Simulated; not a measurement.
# Mo/AlN/Mo: conductance against the thickness of the layer, part 3 of 7

Aim: the conductance of Mo/AlN/Mo junctions as the barrier thickens. Both electrodes are Mo bcc(001); the barrier is AlN zinc blende(001) (N and N faces). In the first transport cell, after relaxation, the nearest pair of electrode and barrier is Mo–N at 2.11 Å, at a slant, at the lower face and Mo–N at 2.16 Å, at a slant, at the upper one. All share a net of side 3.15 Å, which strains the lower electrode by +0.0 % and the barrier by +1.2 %, against typed lattice constants near PBE's. The first steps treat the bulk electrodes alone.

PBE DFT, plane waves, PAW files (the session's first sound run).

So far. Step 3 (Relaxing the interfaces): The largest force component on a free atom ends at 0.032 eV/Å. At one or more of this run's solves the program warned of density in the dipole ramp over its bound, where dipole, forces and levels can be off.

## (4) T(E) of the junction

This step: PBE DFT, plane waves, PAW files; ballistic transmission by layer matching between semi-infinite leads.

System of this step: Mo/AlN/Mo. The cell holds 31 atoms: 22 Mo, 5 N and 4 Al. Its edges and angles: a = 3.150 Å, b = 3.150 Å, c = 57.370 Å, α = 90.0°, β = 90.0°, γ = 90.0°. Regions: left electrode, 11 atoms (11 Mo); barrier, 9 atoms (5 N and 4 Al); right electrode, 11 atoms (11 Mo). Vacuum lies along c.

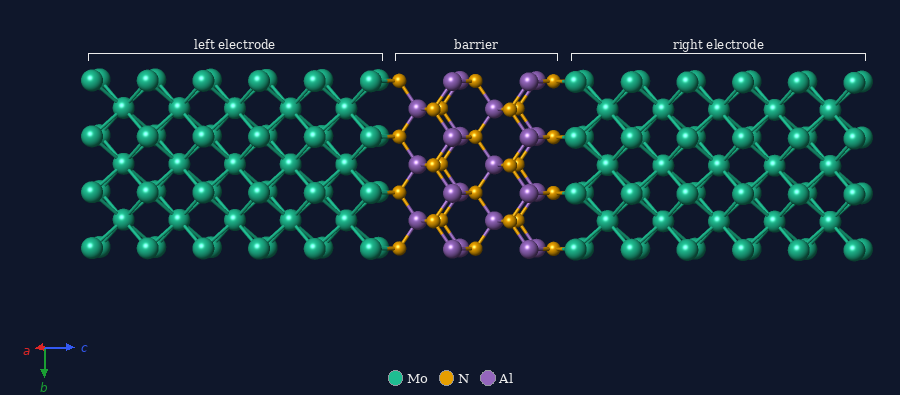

The cell of this step (molybdenum teal, nitrogen orange, aluminium purple). 1×3×1 cells are drawn. Some periodic images of atoms are drawn too.

The relaxed core is set between ideal electrode layers (this cell holds 9 atomic planes between the electrodes; where that differs from the relaxed slab, whole periods were copied in or cut out without a new relaxation), which the solver continues as semi-infinite leads. A wide energy window on a coarse mesh (10×10) shows where the Fermi level lies against the barrier's bands; the projected density of states shows how far the metals' states reach in.

Contents of input.yaml:

```yaml
crystal:
  lattice:
    - [3.15, 0.0, 0.0]
    - [0.0, 3.15, 0.0]
    - [0.0, 0.0, 57.3702101257]
  atoms:
    - { symbol: Mo, position: [0.0, 0.0, 0.1220145435] }
    - { symbol: Mo, position: [0.5, 0.5, 0.149617847] }
    - { symbol: Mo, position: [0.0, 0.0, 0.1772211506] }
    - { symbol: Mo, position: [0.5, 0.5, 0.2048244541] }
    - { symbol: Mo, position: [0.0, 0.0, 0.2324277576] }
    - { symbol: Mo, position: [0.5, 0.5, 0.2600310611] }
    - { symbol: Mo, position: [0.0, 0.0, 0.2876343646] }
    - { symbol: Mo, position: [0.5, 0.5, 0.3152376681] }
    - { symbol: Mo, position: [0.0, 0.0, 0.3428409717] }
    - { symbol: Mo, position: [0.5, 0.5, 0.3704442752] }
    - { symbol: Mo, position: [0.0, 0.0, 0.398435499] }
    - { symbol: "N", position: [0.5, 0.0, 0.4228833064] }
    - { symbol: Al, position: [0.5, 0.5, 0.4413411061] }
    - { symbol: "N", position: [0.0, 0.5, 0.4605895182] }
    - { symbol: Al, position: [0.0, 0.0, 0.4793937677] }
    - { symbol: "N", position: [0.5, 0.0, 0.4985425783] }
    - { symbol: Al, position: [0.5, 0.5, 0.5173402948] }
    - { symbol: "N", position: [0.0, 0.5, 0.5364709632] }
    - { symbol: Al, position: [0.0, 0.0, 0.5552749129] }
    - { symbol: "N", position: [0.5, 0.0, 0.5758728958] }
    - { symbol: Mo, position: [0.0, 0.0, 0.6015615849] }
    - { symbol: Mo, position: [0.5, 0.5, 0.6295557248] }
    - { symbol: Mo, position: [0.0, 0.0, 0.6571590283] }
    - { symbol: Mo, position: [0.5, 0.5, 0.6847623319] }
    - { symbol: Mo, position: [0.0, 0.0, 0.7123656354] }
    - { symbol: Mo, position: [0.5, 0.5, 0.7399689389] }
    - { symbol: Mo, position: [0.0, 0.0, 0.7675722424] }
    - { symbol: Mo, position: [0.5, 0.5, 0.7951755459] }
    - { symbol: Mo, position: [0.0, 0.0, 0.8227788494] }
    - { symbol: Mo, position: [0.5, 0.5, 0.850382153] }
    - { symbol: Mo, position: [0.0, 0.0, 0.8779854565] }
kpoints:
  mp_grid: { grid: [8, 8, 1] }
scf:
  occupations: { method: fermi_dirac, width: 0.1 }
  max_iter: 150
hamiltonian:
  xc: pbe
output:
  transmission:
    kmesh: [10, 10]
    e_range: [-4, 2]
    de: 0.1
    leads: [[4, 5], [25, 26]]
  dos: { projected: true, e_range: [-6, 5], de: 0.05 }
  write_potential: true
  write_density: true
  volumetric_format: npy
  elf: true
```

On the command line:

```sh
> dft run input.yaml --threads 4 --pin off --max-ram 12288MiB --backend cpu --events-out ev --progress --plain --runs-dir out
```

Numbers of over 12 decimals in the logs are rounded to 6 here.

The program printed:

```text
[...]
Crystal: 31 atoms, lattice volume = 569.256 Å³
Basis set: ecut = 420 eV, 11183 PW (Γ)
Bands: 207, of which v1, the nominal top of the filled ones, is band 173 counted from 1 (172 counted from 0)
Symmetry: 4 space group operations
[...]
k-points: 25 of 64
[...]
SCF iter   1: F=—  HF=-113107.808396 eV  |F-HF|=—  |Δ(HF+E_count)|=         —  Δρ=1.30e-2  dr2=5.84e1  ethr=1.77e-3  ⟨swp⟩=8.4  Hψ=23153  notcnv=0
[...]
SCF iter  10: F=-113107.384520 eV  HF=-113107.384520 eV  |F-HF|=3.96e-8  |Δ(HF+E_count)|=   2.97e-8  Δρ=1.81e-6  dr2=6.60e-8  ethr=2.90e-11  ⟨swp⟩=7.8  Hψ=14598  notcnv=0
SCF 1 converged in 10 iterations: F = -113107.384520 eV  dr2 = 6.60e-8
[...]
transmission: 227 of 2268 steps passed
transmission: 454 of 2268 steps passed
[...]
transmission: 2268 of 2268 steps passed
WARN: The output density's exchange-correlation potential varies sharply where the density is thin. Do not read a vacuum level from v_tot or v_xc, or from such a field of the output density. On a cell that repeats whose density bears no net charge and no dipole along the vacuum's axis use v_es (v_loc + v_h of the components); under efield.dipole_correction with no amplitude use v_es + v_field, which holds any externa [...]
SCF converged after 10 iterations
Free energy (F): -113107.384520 eV
[...]
Internal energy: -113106.790705 eV  (E = F + TS)
E sigma→0 (E₀):  -113107.087612 eV
Entropy (-TS):   -0.593815 eV (-19.155 meV/atom)
Fermi energy:    13.250141 eV
[...]
--- Band table (eV; the first three rows and the last of 25) ---
  k-point 0: bands = [... 169 lower, 12.6838, 12.7269, 12.9528, 13.0569, 13.0998, 13.1498, 13.1540, 13.1640, ... 30 higher]
  k-point 1: bands = [... 169 lower, 13.0893, 13.1012, 13.1057, 13.1073, 13.1158, 13.2280, 13.2769, 13.3045, ... 30 higher]
  k-point 2: bands = [... 169 lower, 12.8998, 13.1199, 13.1555, 13.1866, 13.2418, 13.6353, 13.6363, 13.6375, ... 30 higher]
  k-point 24: bands = [... 169 lower, 14.3389, 14.8326, 14.8346, 14.8528, 15.0452, 15.0455, 15.0509, 15.0598, ... 30 higher]
--- Transmission ---
  basis      : 89 plane waves across, 63 finite elements along
  points     : 36, standing for a mesh of 10 x 10
  energies   : 61 from -4.000000 to 2.000000 eV about the Fermi level, 0.100000 eV apart; the leads are filled to 0.000000 eV, and channels, transmission and decay are at 0.000000 eV
  crystal 0  : Mo1, at the sites [4, 5], period 1.5836 Å, over 15.84 Å; its Hamiltonian steps by up to 55.1 meV: too much for a lead, lay more layers or, if its atoms are ordered, name the step of that order
    offset         : up to 0.0000 Å between an atom of the period and one for which it stands
    channels       : 1.620000e0 a spin
    conductance    : none, the energies end too early or step too widely for 300 K: set another output.transmission.e_range or a lower de, or, where they end at an eighth of basis.ecutwfc, a higher one
    slowest decay  : 0.0675 /Å at (0.2000, 0.5000)
[...]
channels       : 1.620000e0 a spin
[...]
slowest decay  : 0.0638 /Å at (0.5000, 0.2000)
  junction   : crystal 0 to crystal 1, 14.82 to 42.36 Å
    transmission   : 7.821261e-4 a spin
[...]
```

Elapsed: 7.1 min, on 4 threads of Arm Neoverse V1, shared host; peak memory 4.4 GiB.

Numbers from this step:

* free energy: -113107.3845 eV
* Fermi energy: 13.25 eV
* level to which the leads are filled: 0 eV from the Fermi level
* transmission at the energy nearest the Fermi level, one spin: 7.82e-4
* channels at the energy nearest the Fermi level, one spin: 1.62
* channels of the upper lead: 1.62
* step of the lead's Hamiltonian: 55.1 meV
* potential step in the upper lead: 23.9 meV

One spin. The transmission, zone mean by energy, zero at the Fermi level:

```tsv
energy (eV)	transmission, zone mean
-4.000	0.399
-3.800	0.411
-3.500	0.174
-3.000	0.171
-2.800	0.237
-2.500	0.0893
-2.000	0.00522
-1.500	0.00183
-1.000	0.00116
-0.500	6.9e-4
0.000	7.8e-4
0.500	5.9e-4
1.000	8.8e-4
1.500	0.00163
2.000	0.0218
```

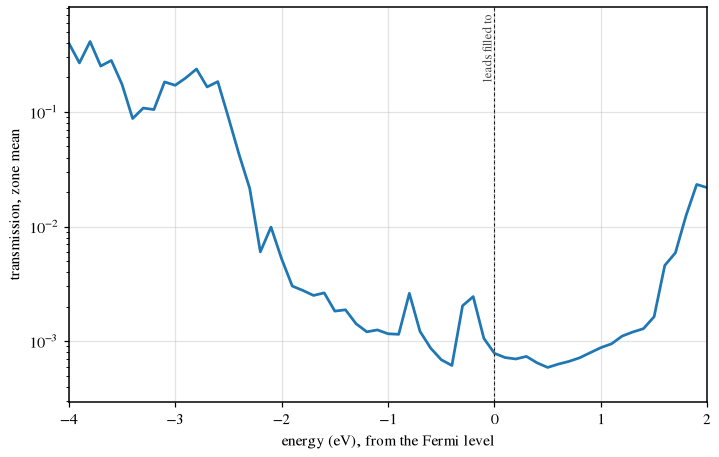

Transmission, zone mean against energy.

One spin. Table of open channels, zone mean by energy, zero at the Fermi level:

```tsv
energy (eV)	lower lead	upper lead
-4.000	1.93	1.93
-3.500	1.15	1.15
-3.000	2.29	2.37
-2.500	1.91	1.91
-2.000	2.15	2.15
-1.500	2.71	2.71
-1.000	1.9	1.9
-0.500	1.38	1.3
0.000	1.62	1.62
0.500	2.14	2.22
1.000	2.98	2.9
1.500	2.54	2.54
2.000	2.42	2.42
```

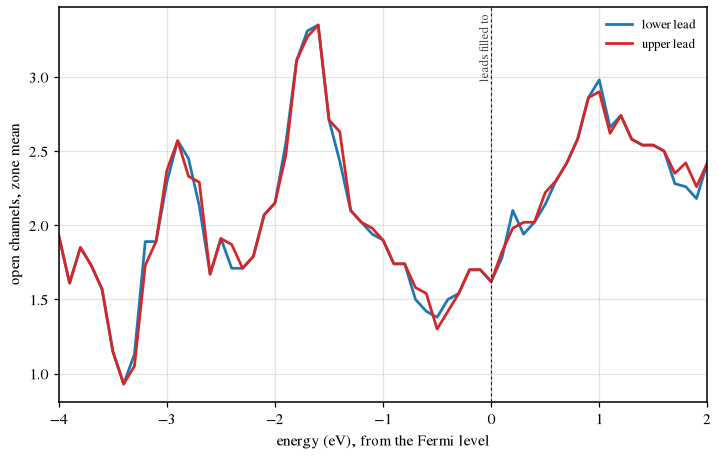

Open channels, zone mean against energy.

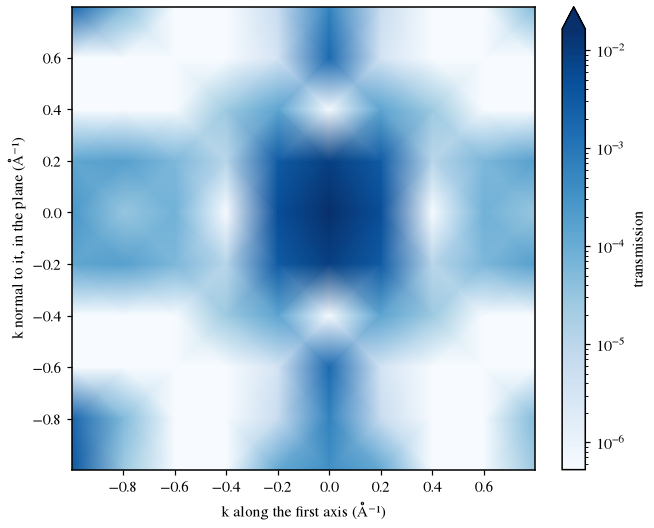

Transmission over k1 and k2. At 0.0000 eV from the Fermi level; zeros and values more than six decades under the largest are shown at that floor.

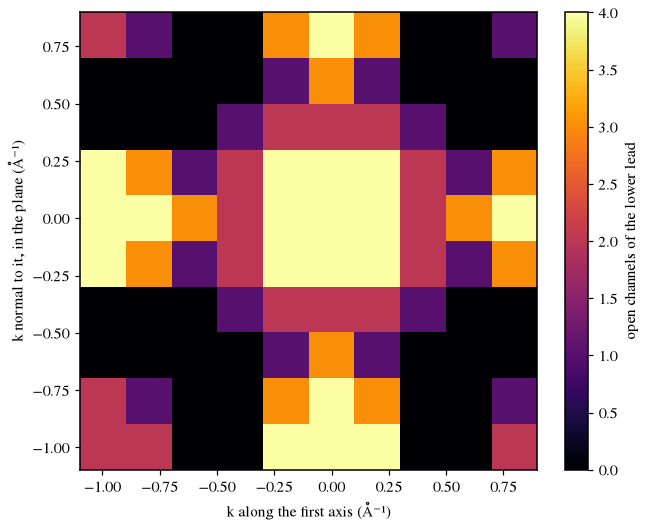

Open channels of the lower lead over k1 and k2. At 0.0000 eV from the Fermi level.

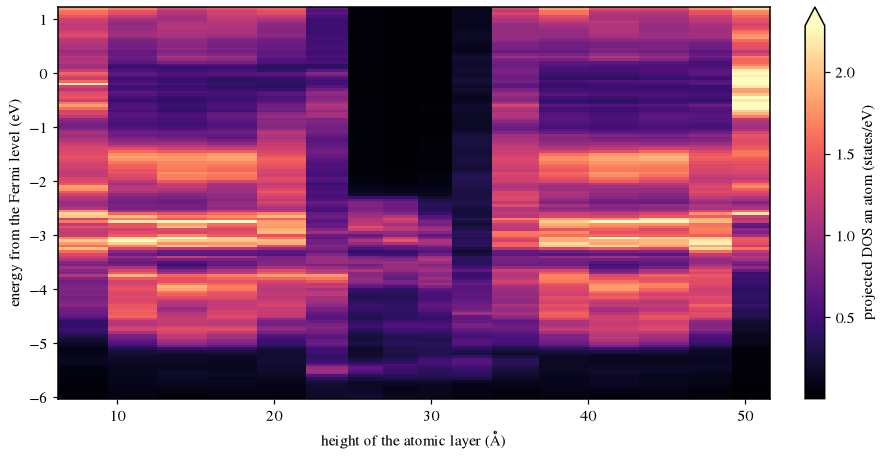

Projected DOS an atom over height of the atomic layer and energy from the Fermi level. Layers: Mo Mo Mo Mo Mo Mo Mo Mo Mo Mo Mo N Al N Al N Al N Al N Mo Mo Mo Mo Mo Mo Mo Mo Mo Mo Mo; projections on atoms miss part of the total, and the computed bands can run out at the top of the range; a column is the mean of 2 neighbouring layers, the last of those left over.

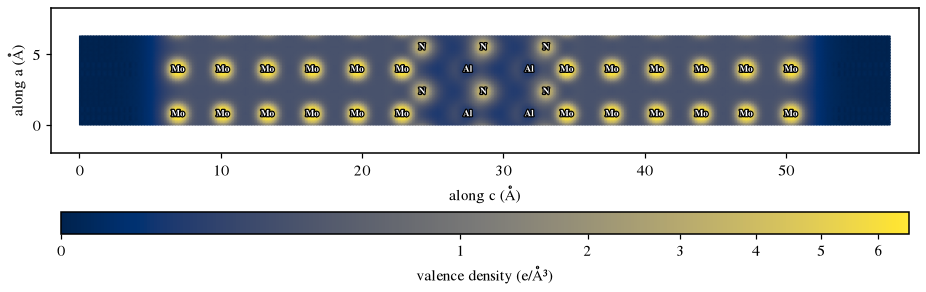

Valence density in the ca plane at fractional y = 0.000, with atoms of Mo and N and Al within 0.2 Å of it. It is the smooth field of the valence electrons, not physical close to the nuclei. The map starts off the cell's origin, so that atoms lie inside it. The colour scale is stretched toward low values.

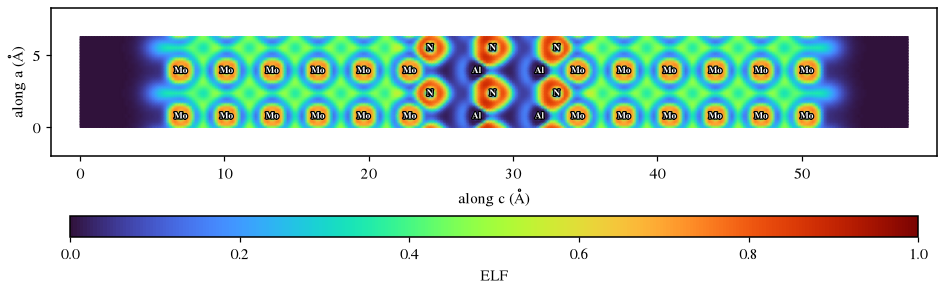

ELF in the ca plane at fractional y = 0.000, with atoms of Mo and N and Al within 0.2 Å of it. It is the smooth field of the valence electrons, not physical close to the nuclei. The map starts off the cell's origin, so that atoms lie inside it.

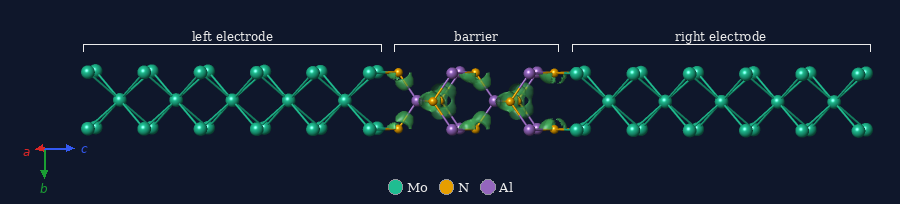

Surface of ELF = 0.81.

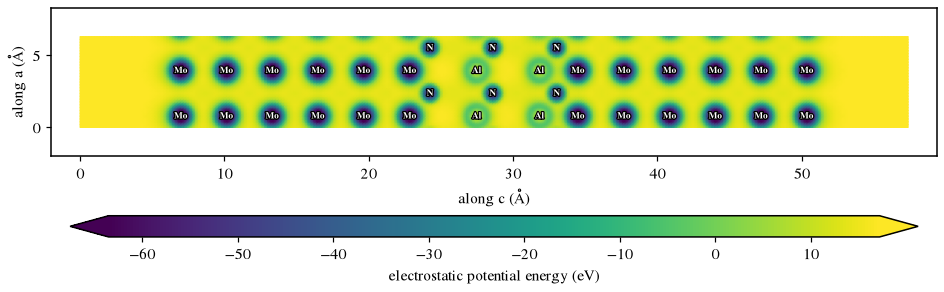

Electrostatic potential energy in the ca plane at fractional y = 0.000, with atoms of Mo and N and Al within 0.2 Å of it. With pseudopotentials it is smooth inside the atoms' cores, unlike the true potential. The map starts off the cell's origin, so that atoms lie inside it.

At the Fermi level the transmission is 7.8e-4, as a zone mean for one spin on this coarse mesh. At the Fermi level the layers of this cell's barrier hold from 0.0039 to 0.37 states an eV and atom. In the worse lead the potential repeats within 55 meV, which the program flags as too much for a lead, so G carries that doubt.

(Continued in part 4 of 7.)

[Logs are printed without paths, hosts, clocks, repeated set-up lines and the standing remarks that a program may print on its own settings, such as how far it seeks lower states.]

[Hosts, paths, dates, database ids (printed as entryN), source tags and the programs' standing remarks are cut or masked in the printed files.]
